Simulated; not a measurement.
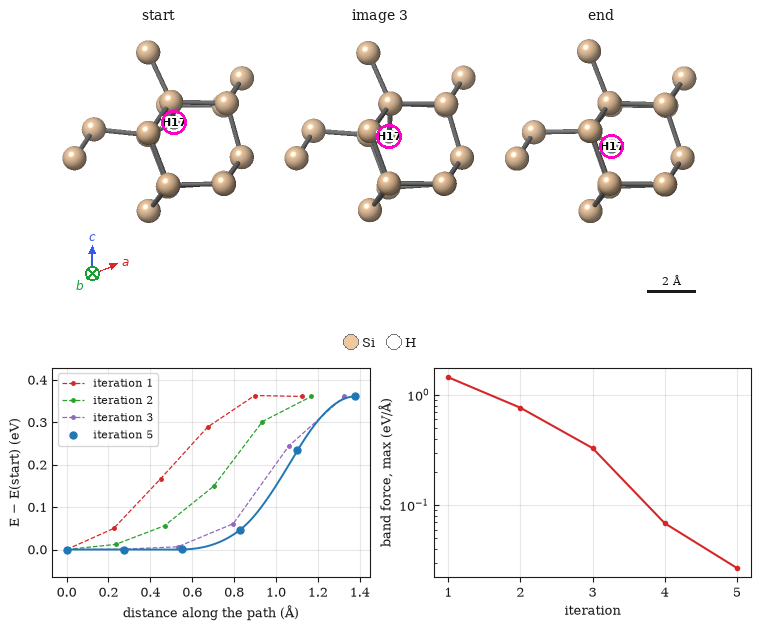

NEB run on Si with an interstitial H (17 atoms in the cell, charge +1). Images are numbered from 0 (start) to 5 (end). The plot follows the band through its iterations. The picture is a ball-and-stick view of the atoms within 4.1 Å of the middle of the path, seen along the b axis. The moving atom is ringed, with any periodic copies. Bonds to atoms that aren't drawn are left out.

Theory: DFT PBE, scalar-relativistic, plane waves, PAW.

The input:
```yaml
crystal:
  lattice:
    - [0.0, 5.43, 5.43]
    - [5.43, 0.0, 5.43]
    - [5.43, 5.43, 0.0]
  atoms:
    - { symbol: Si, position: [0.00383341, 0.01977342, -0.00570621] }
    - { symbol: Si, position: [0.13992239, 0.13847448, 0.11234723] }
    - { symbol: Si, position: [0.00507519, 0.01438461, 0.48533667] }
    - { symbol: Si, position: [0.15829748, 0.08161651, 0.63008113] }
    - { symbol: Si, position: [0.00704659, 0.5114047, -0.00791757] }
    - { symbol: Si, position: [0.13538498, 0.64538499, 0.10299294] }
    - { symbol: Si, position: [0.00208363, 0.5504033, 0.47370605] }
    - { symbol: Si, position: [0.13677551, 0.64013861, 0.61885432] }
    - { symbol: Si, position: [0.51195945, 0.00240777, -0.00649493] }
    - { symbol: Si, position: [0.63098349, 0.12578631, 0.12351888] }
    - { symbol: Si, position: [0.53129026, -0.0240669, 0.49688486] }
    - { symbol: Si, position: [0.6320935, 0.12419357, 0.62109618] }
    - { symbol: Si, position: [0.50879977, 0.49934642, 0.00230555] }
    - { symbol: Si, position: [0.6347083, 0.62998125, 0.118106] }
    - { symbol: Si, position: [0.51005971, 0.49758865, 0.49037155] }
    - { symbol: Si, position: [0.63964896, 0.60114067, 0.62974647] }
    - { symbol: H, position: [0.1767827, 0.31577635, 0.49406618] }
total_charge: 1
basis:
  ecutwfc: 420.0
kpoints:
  mp_grid: { grid: [2, 2, 2] }
hamiltonian:
  xc: pbe
scf:
  occupations: { method: gaussian, width: 0.02 }
  lower_state_search: "off"
  max_iter: 64
neb:
  images: 4
  f_tol: 0.05
  max_iterations: 25
  order_check: false
  climbing: false
  final_atoms:
    - { symbol: Si, position: [-0.00411829, 0.00395618, 0.00395618] }
    - { symbol: Si, position: [0.13329197, 0.12162489, 0.12162489] }
    - { symbol: Si, position: [0.00609511, -0.00850168, 0.49651845] }
    - { symbol: Si, position: [0.13228549, 0.1034225, 0.63166859] }
    - { symbol: Si, position: [0.00609511, 0.49651845, -0.00850168] }
    - { symbol: Si, position: [0.13228549, 0.63166859, 0.1034225] }
    - { symbol: Si, position: [0.00218755, 0.49784158, 0.49784158] }
    - { symbol: Si, position: [0.14230209, 0.61534292, 0.61534292] }
    - { symbol: Si, position: [0.50597354, -0.00612104, -0.00612104] }
    - { symbol: Si, position: [0.62313136, 0.12164228, 0.12164228] }
    - { symbol: Si, position: [0.50553856, -0.00834034, 0.49654104] }
    - { symbol: Si, position: [0.6337504, 0.11251488, 0.6198242] }
    - { symbol: Si, position: [0.50553856, 0.49654104, -0.00834034] }
    - { symbol: Si, position: [0.6337504, 0.6198242, 0.11251488] }
    - { symbol: Si, position: [0.51338262, 0.48677943, 0.48677943] }
    - { symbol: Si, position: [0.62709529, 0.61546681, 0.61546681] }
    - { symbol: H, position: [0.14782371, 0.35242225, 0.35242225] }
```

Command:
```bash
dft run input.yaml --threads 1 --pin off --max-ram 3072MiB --backend cpu --events-out ev --progress --plain --runs-dir out
```

**How did the profile develop, and is the result final?**

The run is converged, with reservations. The band converged in 5 iterations. The largest component of the band force went from 1.4 to 0.027 eV/Å. The first iteration put the highest image at 0.36 eV. No barrier shows: the energy is highest at the end, and the end lies 0.36 eV above the start.

Limits of the set-up: the k-point mesh may be coarse for a cell with partly filled bands; the periodic images lie only 7.7 Å apart, so the values are limited by the cell's size; the cell is charged, on a uniform background, and energies carry no finite-size correction.

The PBE path search behind this (17 atoms in its input) needed 2.5 min on one thread of Intel Xeon Platinum 8259CL (Skylake/Cascade Lake), with a peak memory of 0.81 GiB. The host was shared, and the program was a development build.
